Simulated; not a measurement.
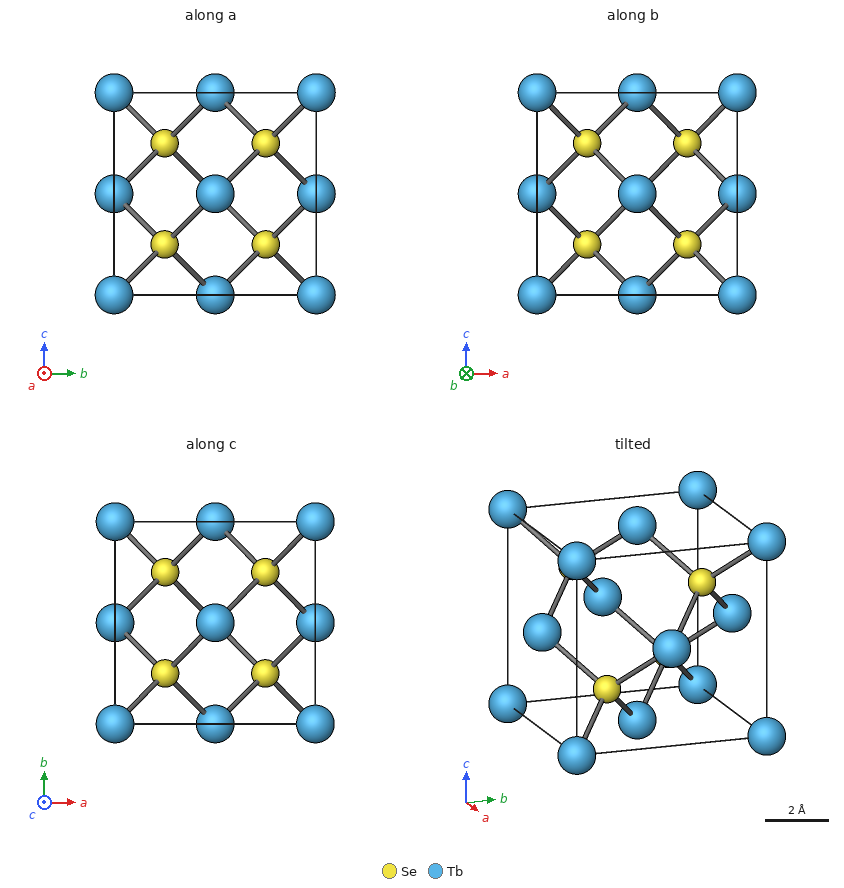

The crystal in a ball-and-stick representation, seen along the a axis, along the b axis, along the c axis and slightly off an axis. The box is the drawn cell (a repeat of the simulation cell); atoms on or close to its faces, edges and corners are drawn wherever they repeat.

Lattice parameters: a = 6.374 Å, b = 6.438 Å, c = 6.438 Å, α = 90.00°, β = 90.00°, γ = 90.00°. Put a along x and b in the xy plane.

Q: From the views, write a POSCAR file.

A:
```
Se Tb
1.0
     6.374    0.000    0.000
     0.000    6.438    0.000
     0.000    0.000    6.438
Se Tb
4 4
Direct
  0.2500 0.7500 0.2500
  0.7500 0.7500 0.7500
  0.7500 0.2500 0.2500
  0.2500 0.2500 0.7500
  0.5000 0.5000 0.0000
  0.0000 0.5000 0.5000
  0.0000 0.0000 0.0000
  0.5000 0.0000 0.5000
```

Origin of the cell: a structure type filled with these elements by a generator (whether the compound takes this form wasn't checked). The cell was then strained or its atoms displaced on purpose. It was run through an electronic-structure code as a DFT input.

Time and hardware: the PBE+U single point behind this (2 atoms in its input) took 56 s (wall time) on 2 threads of Arm Neoverse V2, with a peak memory of 0.8 GiB. The host was shared, so the time is rough. The program was a development build.
